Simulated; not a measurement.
System: Ga (space group P6_3/mmc).

How it was computed, with an electronic-structure code: plane-wave DFT, scalar-relativistic PAW made under PBE with cores redone for the functional, no dispersion; the given relaxed cell is scaled uniformly, energy at zero smearing counts from the unscaled cell, pressure at the given Fermi-Dirac smearing is positive in compression. All runs: no spin polarisation.

- smearing width: 0.1 eV

Settings that differ: r2SCAN: wave cutoff 500 eV, k mesh 14×14×8; PBE: wave cutoff 420 eV, k mesh 13×13×8; V(given) differs: r2SCAN 18.02 Å³/atom, PBE 19.09 Å³/atom.

Predict the energy change per atom against V/V(given), with one curve for each functional. The cases: r2SCAN; PBE.

The fitted equilibrium volumes, smallest first, are r2SCAN 18.09, PBE 19.09 Å³/atom. The fitted bulk moduli, smallest first, are PBE 47.3, r2SCAN 56.3 GPa.

r2SCAN:
| V/V(given) | energy change per atom (meV) |
| --- | --- |
| 0.88 | 62.24 |
| 0.92 | 26.15 |
| 0.96 | 6.53 |
| 1.00 | 0.00 |
| 1.04 | 3.87 |
| 1.08 | 15.96 |
| 1.12 | 34.47 |

PBE:
| V/V(given) | energy change per atom (meV) |
| --- | --- |
| 0.88 | 52.67 |
| 0.92 | 21.43 |
| 0.96 | 4.91 |
| 1.00 | 0.00 |
| 1.04 | 4.17 |
| 1.08 | 15.41 |
| 1.12 | 32.19 |

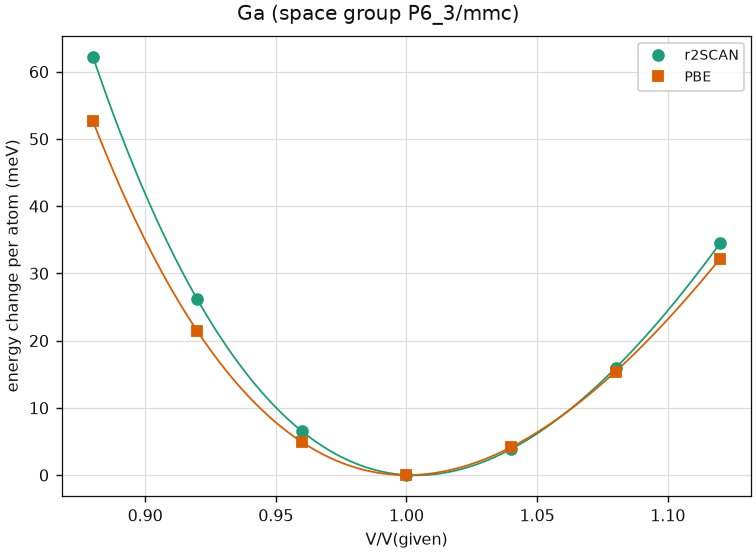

Wall time of the runs with 2 atoms in the input: PBE equation of state (7 runs), 3.2 to 5.3 s each; r2SCAN equation of state (7 runs), 9.3 to 18 s each. They ran on one thread of Intel Xeon Platinum 8259CL (Skylake/Cascade Lake). Each time covers all that its run computed. The hosts were shared with other jobs. The program was a development build.
